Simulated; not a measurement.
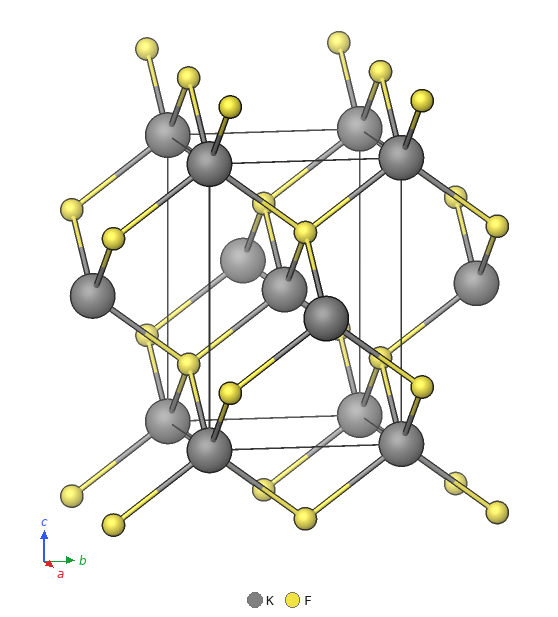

View slightly off an axis, drawn as a ball-and-stick model. The parallelepiped is the conventional unit cell. The bonded neighbours beyond the faces are included.

KF, space group I-4m2 (No. 119), a = 4.151 Å, b = 4.151 Å, c = 6.123 Å, α = 90.00°, β = 90.00°, γ = 90.00°. The cell started as a structure type filled with these elements by a generator (whether the compound takes this form wasn't checked). The cell was then strained or its atoms displaced on purpose. An electronic-structure calculation with the program was run on it.

This one geometry was computed with an electronic-structure code (DFT, plane waves, PAW) at three levels of theory: PBE, HSE06 and r2SCAN. It was relaxed with r2SCAN and then strained.

**How does the band gap change with the level of theory?**

PBE: a gap of 5.05 eV, indirect; r2SCAN: a gap of 5.64 eV, indirect; HSE06: a gap of 6.91 eV, indirect.

**Collect the results in a table.**

| level | cutoff (eV) | k-mesh of the run's cell | gap (eV) | pressure (GPa) |
| --- | --- | --- | --- | --- |
| PBE | 420 | 8×8×8 | 5.05 | 0.0 |
| HSE06 | 420 | 6×6×6 | 6.91 | -0.5 |
| r2SCAN | 500 | 8×8×8 | 5.64 | -0.9 |

Gaps are taken on the k-mesh, the band path or extra points of each run.

Wall-clock times with 2 atoms in the input: PBE single point, 2.8 s; r2SCAN single point, 5.7 s; HSE06 single point, 71 s. They ran on 4 threads (processor not recorded). Launch command: `dft run input.yaml --threads 4 --pin off --max-ram 3686MiB --backend cpu --events-out ev --progress --plain --runs-dir out`. The times give a sense of scale, and aren't a controlled comparison. The program was a development build.
